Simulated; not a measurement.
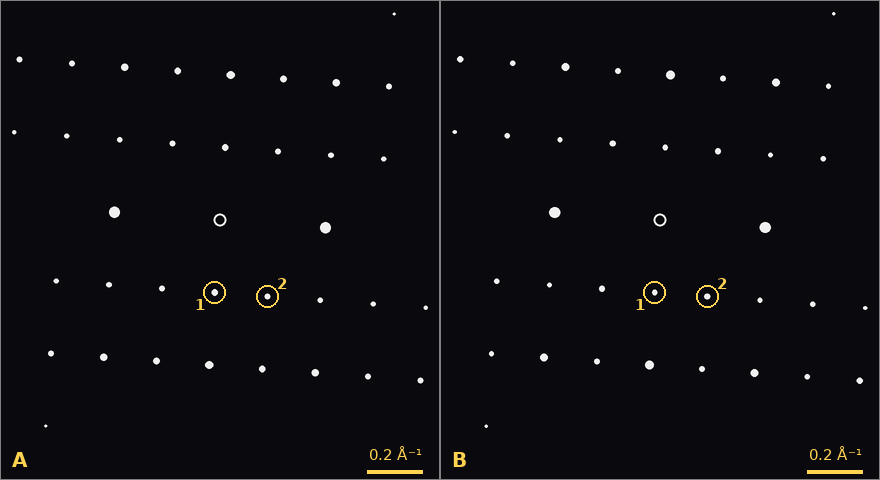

Kinematic electron diffraction patterns (200 kV, B = 0.5 Å², same scale) along [011] of the run's own cell, for the start and the end of one relaxation of CdS with DFT PBE, scalar-relativistic, plane waves, PAW. k mesh 10×10×8. The start is a generated model structure, and the relaxation ends in the nearest stationary point of its symmetry, not necessarily the ground state. Spot 1 is 0 -1 1 and spot 2 is 1 -1 1 in both.

Start structure:

```
CELL_PARAMETERS angstrom
5.17681 0.00000 0.00000
0.00000 5.17681 0.00000
0.00000 0.00000 5.44430
ATOMIC_POSITIONS crystal
Cd 0.00000 0.50000 0.04829
Cd 0.50000 0.00000 0.95171
S 0.00000 0.00000 0.00000
S 0.50000 0.50000 0.00000
```

Which pattern belongs to the start structure, and which to the relaxed one?

B is the start: its cell gives d(1) = 3.752 Å, d(2) = 3.038 Å and an angle of 35.9°. The spot positions hardly differ, so the intensities decide: those computed from the start structure match B, and A is the relaxed structure.

Name reflections whose intensity changes strongly on relaxation.

0 1 -1 goes from 5.8 to 12 % of the strongest spot; 1 -2 2 goes from 7.2 to 13 % of the strongest spot.

What did the relaxation do to the structure and the energy?

The volume changed by +0.0 % to 36.49 Å³ an atom; with the mean shift removed, the atoms moved by up to 0.11 Å relative to the cell; the space group stayed P4/nmm (No. 129); the free energy fell by 1.2 meV an atom. Relaxed cell: a = 5.159 Å, b = 5.159 Å, c = 5.483 Å, α = 90.00°, β = 90.00°, γ = 90.00°.

The PBE cell relaxation behind this (4 atoms in its input) took 81 s of wall time on one thread of Intel Xeon 6975P-C (Granite Rapids), with a peak memory of 0.69 GiB. Launch command: `dft run input.yaml --threads 1 --pin off --max-ram 2560MiB --backend cpu --events-out ev --progress --plain --runs-dir out`. The host was shared, so the time is rough. The program was a development build.
